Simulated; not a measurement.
Input of the run:

```
crystal:
  lattice:
    - [3.6394472001, 0.0, 0.0]
    - [-1.8197236, 3.151853731, 0.0]
    - [0.0, 0.0, 11.5898733067]
  atoms:
    - { symbol: Zr, position: [0.6666666667, 0.3333333333, 0.1212605375] }
    - { symbol: Zr, position: [0.3333333333, 0.6666666667, 0.6212605375] }
    - { symbol: S, position: [0.0, 0.0, 0.247092113] }
    - { symbol: S, position: [0.3333333333, 0.6666666667, -0.0043993706] }
    - { symbol: S, position: [0.6666666667, 0.3333333333, 0.4956006294] }
    - { symbol: S, position: [0.0, 0.0, 0.747092113] }
basis:
  ecutwfc: 420
kpoints:
  mp_grid: { grid: [12, 12, 4] }
  band_path:
    path:
      - [[0.0, 0.0, 0.0], [0.5, 0.0, 0.0], [0.33333333, 0.33333333, 0.0], [0.0, 0.0, 0.0], [0.0, 0.0, 0.5], [0.5, 0.0, 0.5], [0.33333333, 0.33333333, 0.5], [0.0, 0.0, 0.5]]
      - [[0.5, 0.0, 0.5], [0.5, 0.0, 0.0]]
      - [[0.33333333, 0.33333333, 0.5], [0.33333333, 0.33333333, 0.0]]
    npoints: 14
hamiltonian:
  xc: pbe
  dispersion: d3bj
scf:
  occupations: { method: gaussian, width: 0.02 }
  n_extra_bands: 15
output:
  forces: true
  stress: true
  eigenvalues: true
  populations: true
  dos: { projected: true, de: 0.02, nscf_kmesh: { grid: [18, 18, 6] } }
  bader: true
```

Launched with:
```bash
dft run input.yaml --threads 1 --pin off --max-ram 2560MiB --backend cpu --events-out ev --progress --plain --runs-dir out
```

What will the band structure and density of states look like? The path is Γ–M–K–Γ–A–L–H–A|L–M|H–K.

The material is gapped. The gap along this path is 0.81 eV and indirect, from the valence-band top at Γ to the conduction-band bottom at M; the smallest direct gap is 1.44 eV, at Γ. The top valence level at Γ is a single band, not degenerate (spin aside). The next level lies only 0.17 eV lower. The top valence band spans 1.6 eV and the lowest conduction band 1.4 eV. The direct gaps are 1.84 eV at M, 1.44 eV at Γ and 1.72 eV at A.

The structure is an invented one, so it need not be a known or stable phase.

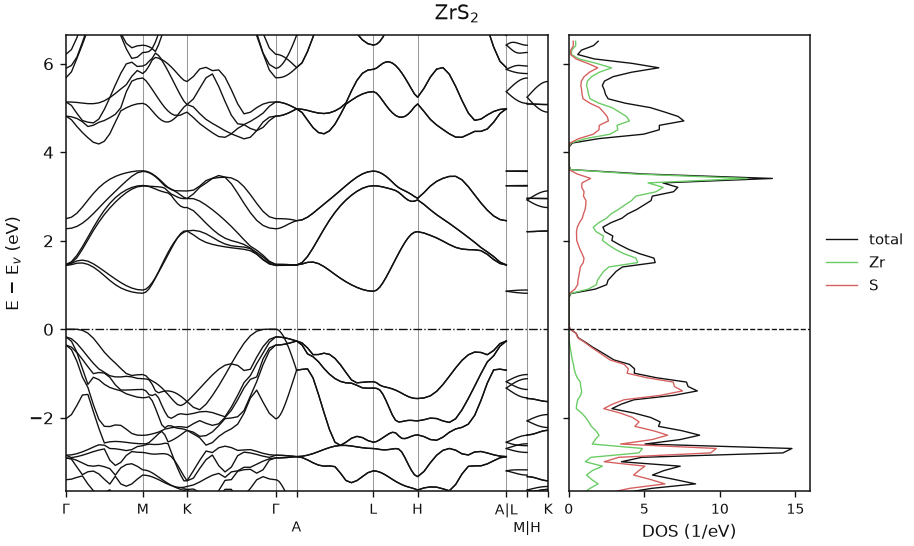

Band structure and density of states. Energies are counted from the top of the valence band. The partial curves are projected on Löwdin-orthogonalised atomic shells.

Cost: the PBE+D3(BJ) single point behind this (6 atoms in its input) took 2.3 min of wall time on one thread of Arm Neoverse V2, with a peak memory of 0.67 GiB. The host was shared, so the time is rough. The program was a development build.
